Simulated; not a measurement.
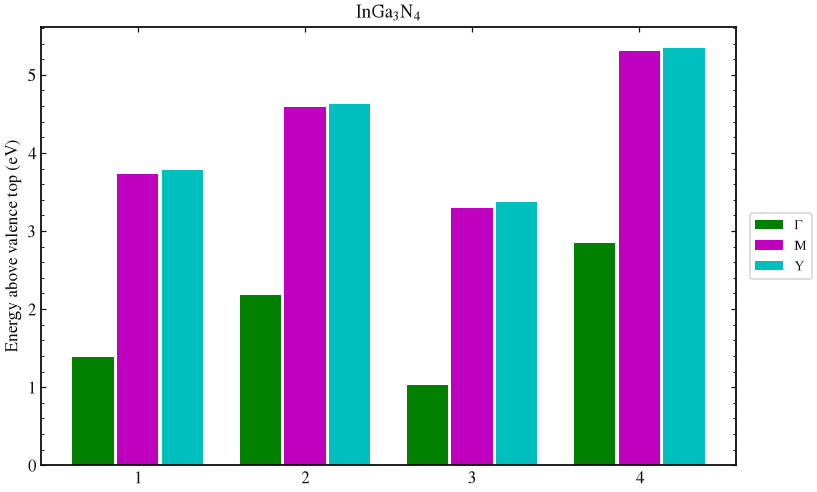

Lowest conduction level at each named k point, counted from the valence-band top at Γ, by several methods on one cell of InGa3N4 (ordered alloy on wurtzite lattice), space group Cm (No. 8), 8 atoms in the primitive cell, relaxed with r2SCAN; a = 6.25 Å, b = 6.25 Å, c = 5.68 Å, α = 116.76°, β = 116.76°, γ = 30.30°. All runs are without spin-orbit coupling and carry no moments. In reduced coordinates of the cell that was run, M is (−0.5, −0.5, 0) and Y is (0, 0, −0.5). The cell is at 5 GPa in PBE.

**Which column is which method? They are r2SCAN, PBE0, HSE06 and PBE.**

1 is r2SCAN; 2 is HSE06; 3 is PBE; 4 is PBE0.

```
method  program  Γ (eV)  M (eV)  Y (eV)
   PBE  unnamed    1.03    3.29    3.37
r2SCAN  unnamed    1.39    3.73    3.78
 HSE06  unnamed    2.18    4.59    4.62
  PBE0  unnamed    2.85    5.31    5.34
```

**Does PBE0 shift these levels rigidly from PBE?**

The shifts are +1.82 eV at Γ, +2.02 eV at M and +1.97 eV at Y, and at points that aren't plotted +2.06 eV (R), +1.94 eV (L) and +2.01 eV (Z): over the named points that both runs hold, a spread of 0.24 eV on a mean of 1.97 eV, so one shift describes them only roughly.

Settings. PBE: built-in PAW set, 8×8×6 k mesh, 420 eV cutoff, Fermi-Dirac smearing of 0.02 eV. r2SCAN: built-in PAW set, 8×8×6 k mesh, 500 eV cutoff, fixed occupations. HSE06: built-in PAW set, 6×6×4 k mesh, 420 eV cutoff, fixed occupations. PBE0: built-in PAW set, 6×6×4 k mesh, 420 eV cutoff, fixed occupations.

The cell was built by a generator and needn't be a form met in nature. r2SCAN, HSE06 and PBE0: the PAW data sets were made with another functional. LDA, GGA and most meta-GGA functionals understate gaps. HSE06 and PBE0: the k mesh is thin for exact exchange. In reduced coordinates of the cell that was run, R is (−0.5, 0, 0), L is (0, 0.5, −0.5) and Z is (−0.5, −0.5, 0.5).

Wall times with 8 atoms in the input: PBE band structure, 20 s; r2SCAN single point, 33 s; PBE0 single point, 5 min; HSE06 single point, 5 min. They ran on 4 threads of Arm Neoverse V1. Launch command: `dft run input.yaml --threads 4 --pin off --max-ram 6451MiB --backend cpu --events-out ev --progress --plain --runs-dir out`. The times give a sense of scale, and aren't a controlled comparison. The hosts were shared, and the program was a development build.
